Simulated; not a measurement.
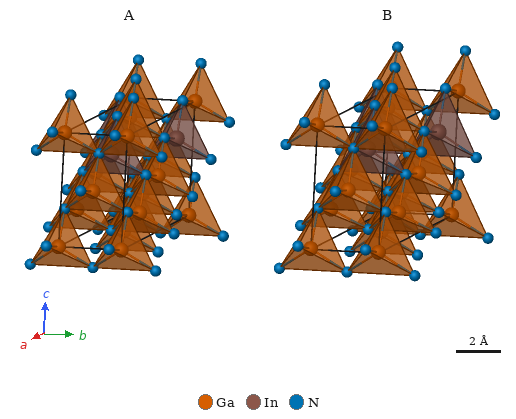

Two geometries of a crystal of InGa$_{3}$N$_{4}$ (a generated structure, set up in Cm), drawn at one scale. One is the start of a relaxation, the other its converged end. Style: polyhedral. Shown: the conventional cell (2 times the calculation's cell), slightly off an axis. Lengths and directions refer to the drawn axes.

Level of theory: DFT, PBE, plane waves, PAW. (plane-wave cutoff 420 eV; k-point mesh 8 × 8 × 4; occupations fermi dirac; smearing width 0.02 eV; no spin polarisation; cell and atoms relaxed; force threshold 0.005 eV/Å)

Question: Which of the two is the end point?

Answer: Structure B is the relaxed one. The atom that moves furthest relative to the cell is an N atom (0.16 Å along [−1 0 −3]). Largest moves by element: N 0.16 Å, Ga 0.06 Å, In 0.01 Å. The drawn cell changes as follows: a 10.121 → 10.959 Å (+8.3 %), b 3.051 → 3.296 Å (+8.0 %), c 5.285 → 5.738 Å (+8.6 %), β 100.0° → 99.9°; the volume changes by +27.0 %. Among the contacts that change: In–N 1.869 → 2.173 Å, In–N 1.869 → 2.144 Å, Ga–N 1.869 → 2.022 Å, Ga–N 1.869 → 1.993 Å. Among the angles between lasting bonds that change: In–N–In 109.5° → 101.6°, N–In–N 109.5° → 101.6°, Ga–N–Ga 109.5° → 115.8°. The space group stays Cm (No. 8). Over 7 accepted moves (9 points after the start) the energy falls by 4.678 eV per cell of the calculation. Largest force component: 5.5 eV/Å at the start, 0.0012 eV/Å at the end. Pressure: 69.35 GPa at the start and 0.01 GPa at the end. At 2 points the geometry stayed and the basis and grid were re-selected for the new cell (energy shift of 0.177 eV per cell of the calculation at most each time). Cost: 78 s on 4 threads of Arm Neoverse V2, with other jobs on the host, peak memory 0.59 GiB.
